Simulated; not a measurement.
System: PaCl₄.

```
CELL_PARAMETERS angstrom
8.37176 0.00000 0.00000
0.00000 8.37176 0.00000
0.00000 0.00000 7.54919
ATOMIC_POSITIONS crystal
Cl 0.00000 0.30700 0.92900
Cl 0.50000 0.80700 0.42900
Cl 0.19300 0.00000 0.67900
Cl 0.69300 0.50000 0.17900
Cl 0.50000 0.19300 0.42900
Cl 0.00000 0.69300 0.92900
Cl 0.30700 0.50000 0.17900
Cl 0.80700 0.00000 0.67900
Cl 0.00000 0.19300 0.32100
Cl 0.50000 0.69300 0.82100
Cl 0.69300 0.00000 0.07100
Cl 0.19300 0.50000 0.57100
Cl 0.00000 0.80700 0.32100
Cl 0.50000 0.30700 0.82100
Cl 0.30700 0.00000 0.07100
Cl 0.80700 0.50000 0.57100
Pa 0.00000 0.00000 0.00000
Pa 0.50000 0.50000 0.50000
Pa 0.00000 0.50000 0.25000
Pa 0.50000 0.00000 0.75000
```

Space group I4₁/amd; built by placing these elements on a known structure type; not relaxed (largest force 0.6 eV/Å); computed pressure about 3 GPa in this cell.

Computed with DFT, PAW plane waves, PBE.

Q: What can the converged electron localisation function tell about the bonding?

A: Pa–Cl (2.63 Å): the ELF peaks at about 0.85 in the valence shell of Cl, 0.8 Å from its nucleus, and drops to about 0.30 between the two atoms.
Pa–Cl (2.91 Å): the ELF peaks at about 0.85 in the valence shell of Cl, 0.8 Å from its nucleus, and drops to about 0.20 between the two atoms: no localised pair shows between them.

Q: What Bader charges does the calculation give?

A: Electrons move from Pa towards Cl. Bader charges: Cl −0.60 and Pa +2.40 e.

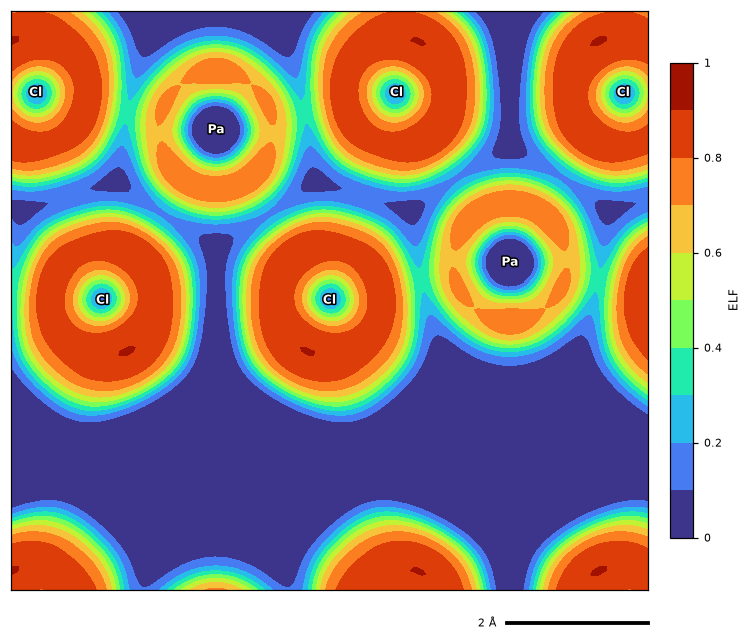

Computed electron localisation function on the (010) plane of the conventional cell. 

Core electrons are frozen (PAW), and the valence fields are smoothed inside the atomic spheres.

Time and hardware: the run behind this (10 atoms in its input) took 2.1 min of wall time on one thread (processor not recorded). The program was a development build.
